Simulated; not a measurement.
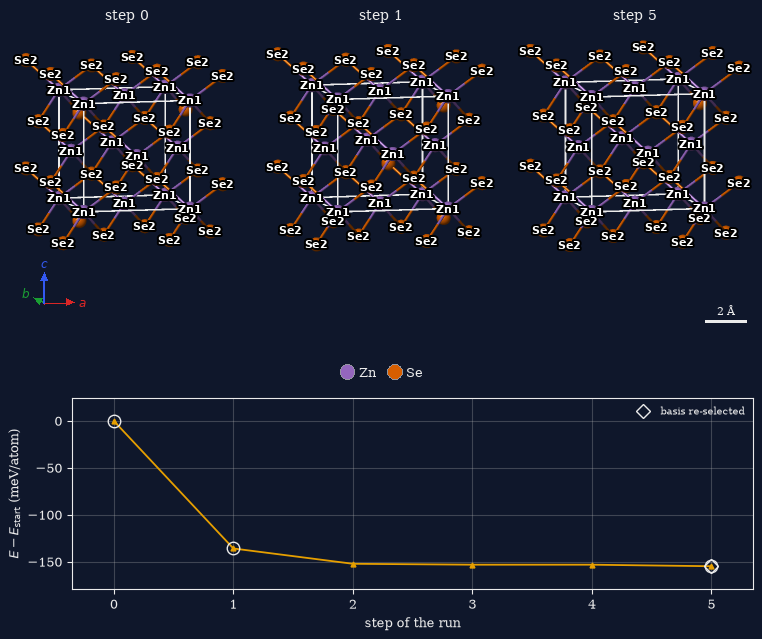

Frames of a relaxation of crystalline ZnSe (built on the zincblende type), marked on the history of the run. The picture is a ball-and-stick view of the conventional cell (4 times the calculation's cell), seen slightly off an axis. Lengths and directions refer to the drawn axes.

Method: DFT, PBE, plane waves, PAW.

Input file:
```yaml
crystal:
  lattice:
    - [0.0, 2.7008445593, 2.7008445593]
    - [2.7008445593, 0.0, 2.7008445593]
    - [2.7008445593, 2.7008445593, 0.0]
  atoms:
    - { symbol: Zn, position: [0.0, 0.0, 0.0] }
    - { symbol: Se, position: [0.25, 0.25, 0.25] }
kpoints:
  mp_grid: { grid: [8, 8, 8] }
hamiltonian:
  xc: pbe
scf:
  occupations: { method: fermi_dirac, width: 0.02 }
relax:
  f_tol: 0.005
  cell: {}
output:
  write_density: true
  write_potential: true
  elf: true
  volumetric_format: npy
```

Command:
```bash
dft run input.yaml --threads 4 --pin off --max-ram 7372MiB --backend cpu --events-out ev --progress --plain --runs-dir out
```

Describe the path.

No atom moves by more than 0.005 Å relative to the cell. Cell: a = b = c 5.402 → 5.732 Å (+6.1 %). Volume +19.5 %. Some distances before and after: Zn1–Se2 2.339 → 2.482 Å. The space group stays F-43m (No. 216). Over 4 accepted moves (5 points after the start) the energy falls by 155 meV per atom. All forces vanish by symmetry, so only the cell relaxes. Pressure: 15.17 GPa at the start and 0.02 GPa at the end. At 1 point the geometry stayed and the basis and grid were re-selected for the new cell (energy shift of 1.6 meV per atom at most each time). The run took 2.7 s on 4 threads of AMD EPYC 9R14 (Zen 4), with other jobs on the host, peak memory 0.45 GiB. Energy changes below include the shifts from bases selected anew. From step 0 to 1: volume +12.2 %, energy −136 meV per atom. From step 1 to 5: volume +6.6 %, energy −18.9 meV per atom.

```tsv
step	E − E(0), meV/atom	pressure, GPa	volume, Å³/atom	note
0	0.00	15.17	19.701	
1	-135.72	4.18	22.097	
2	-152.02	0.96	23.168	
3	-152.99	0.09	23.508	
4	-152.99	0.00	23.545	
5	-154.61	0.02	23.545	same geometry, new basis
```
